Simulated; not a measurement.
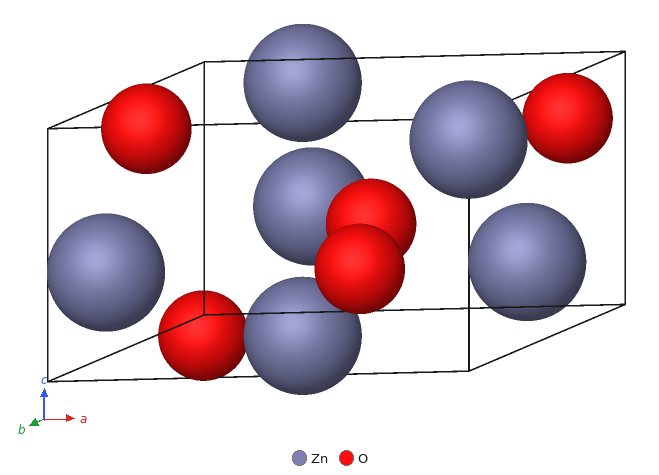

Spheres-only drawing of the structure, looking from a general direction. Lines trace the edges of the conventional unit cell.

ZnO, space group P3_221 (No. 154), a = 5.16 Å, b = 5.16 Å, c = 3.11 Å, α = 90.00°, β = 90.00°, γ = 120.00°.

Theory: DFT r2SCAN, scalar-relativistic, plane waves, PAW. Numerical settings: E_cut = 500 eV, a 6×6×10 sampling of the Brillouin zone, Gaussian smearing of 0.02 eV, no spin polarisation.

Question: Does it come out as a metal, or with a gap?

Answer: A semiconductor at this level, with a gap of 1.17 eV on the k-mesh (the true edges may lie between mesh points, so the gap can be somewhat smaller).

The cell started as a structure type filled with these elements by a generator (whether the compound takes this form wasn't checked). Earlier steps of the study may have refined or changed the cell and positions. It was run through an electronic-structure code as a DFT input.

Timing: the run behind this (6 atoms in its input, 2 SCF iterations) took 33 s on one thread of Arm Neoverse V1, with a peak memory of 0.47 GiB. The host was shared, so the time is rough. The program was a development build.
